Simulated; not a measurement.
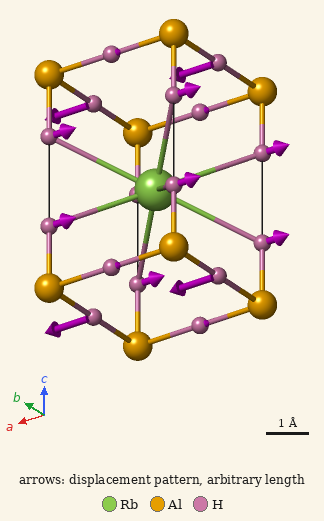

One vibrational mode of crystalline RbAlH4 (a generated structure) at the zone centre. Displacements are drawn as purple arrows; their common scale and sign are arbitrary. A ball-and-stick model of the cell of the calculation, seen from a free direction.

Method: DFT PBE, scalar-relativistic, plane waves, PAW.

Input
```yaml
crystal:
  lattice:
    - [3.6604388739, 0.0, 0.0]
    - [0.0, 3.6604388739, 0.0]
    - [0.0, 0.0, 5.7662654503]
  atoms:
    - { symbol: Rb, position: [0.5, 0.5, 0.5] }
    - { symbol: Al, position: [0.0, 0.0, 0.0] }
    - { symbol: H, position: [0.0, 0.0, 0.7104407285] }
    - { symbol: H, position: [0.5, 0.0, 0.0] }
    - { symbol: H, position: [0.0, 0.5, 0.0] }
    - { symbol: H, position: [0.0, 0.0, 0.2895592715] }
basis:
  ecutwfc: 420
kpoints:
  mp_grid: { grid: [8, 8, 6] }
hamiltonian:
  xc: pbe
scf:
  occupations: { method: fixed }
output:
  eigenvalues: true
phonons:
  method: dfpt
  dielectric: true
  rigid_motions: translations
  eigenvectors: true
  qmesh: [2, 2, 1]
  temperatures: { t_max: 1000, t_step: 100 }
  qpath:
    path:
      - [[0.0, 0.0, 0.0], [0.0, 0.5, 0.0], [0.5, 0.5, 0.0], [0.0, 0.0, 0.0], [0.0, 0.0, 0.5], [0.0, 0.5, 0.5], [0.5, 0.5, 0.5], [0.0, 0.0, 0.5]]
      - [[0.0, 0.5, 0.0], [0.0, 0.5, 0.5]]
      - [[0.5, 0.5, 0.0], [0.5, 0.5, 0.5]]
    npoints: 8
```

Run as
```bash
dft run input.yaml --threads 1 --pin off --max-ram 2048MiB --backend cpu --events-out ev --progress --plain --runs-dir out
```

Frequencies are those without the non-analytic (LO–TO) term.

Question: Describe the mode and give its frequency.

Answer: This is the E_u mode (doubly degenerate; one member of the set is drawn) at 19.6 THz, optical level 4 of 10, counted from below, infrared-active by symmetry. The Rb and Al atoms hardly move; all motion is along a. Its infrared intensity is 4 (D/Å)²/amu for the set.

The PBE phonon run behind this took 6.2 min of wall time on one thread of Arm Neoverse V1, with a peak memory of 0.92 GiB. The host was shared, so the time is rough. The program was a development build.
